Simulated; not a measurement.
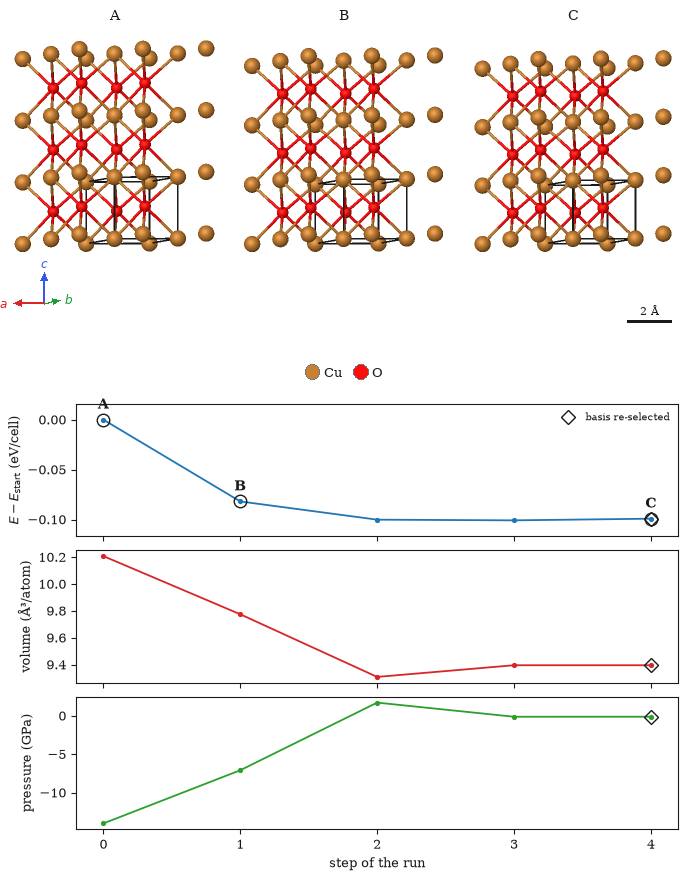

Frames of a relaxation of a crystal of CuO (built on the tungsten carbide type) (coarse preliminary run), marked on the history of the run. A ball-and-stick model of the cell of the calculation, repeated 2 × 2 × 3 with one cell outlined, seen from a free direction.

Case: tungsten carbide type (P-6m2, No. 187).

Method: DFT r2SCAN, scalar-relativistic, plane waves, PAW. Set-up: plane-wave cutoff 500 eV; k-point mesh 6 × 6 × 6; occupations gaussian; smearing width 0.1 eV; collinear spin; cell and atoms relaxed; force threshold 0.04 eV/Å; at most 70 steps.

Describe the path.

Answer. After 3 accepted moves (4 points after the start) the energy has fallen by 99.2 meV per cell of the calculation. All forces vanish by symmetry, so only the cell relaxes. Pressure: −14.00 GPa at the start and −0.12 GPa at the end. At 1 point the geometry stayed and the basis and grid were re-selected for the new cell (energy shift of 1.7 meV per cell of the calculation at most each time). The atoms keep their places relative to the cell (all moves are under 0.005 Å). The volume changes by −8.0 %, with a = b 2.891 → 2.850 Å (−1.4 %), c 2.820 → 2.672 Å (−5.2 %). Some distances before and after: Cu–O 2.185 → 2.119 Å. Among the angles between lasting bonds that change: Cu–O–Cu 80.4° → 78.2°, O–Cu–O 80.4° → 78.2°. The space group stays P-6m2 (No. 187). Energy changes below include the shifts from bases selected anew. From step 0 to 1: volume −4.2 %, energy −81.9 meV per cell of the calculation. From step 1 to 4: volume −3.9 %, energy −17.3 meV per cell of the calculation.

```tsv
step	E − E(0), meV/atom	pressure, GPa	volume, Å³/atom	note
0	0.00	-14.00	10.207	
1	-40.96	-7.08	9.774	
2	-50.08	1.71	9.308	
3	-50.42	-0.13	9.395	
4	-49.59	-0.12	9.395	same geometry, new basis
```

Limits of the set-up: the k-point mesh may be coarse for a cell with partly filled bands.

Cost: the r2SCAN cell relaxation behind this (2 atoms in its input) took 30 s of wall time on one thread of Arm Neoverse V2, with a peak memory of 0.36 GiB. The command was `dft run input.yaml --threads 1 --pin off --max-ram 3072MiB --backend cpu --events-out ev --progress --plain --runs-dir out`. The host was shared with other jobs. The program was a development build.
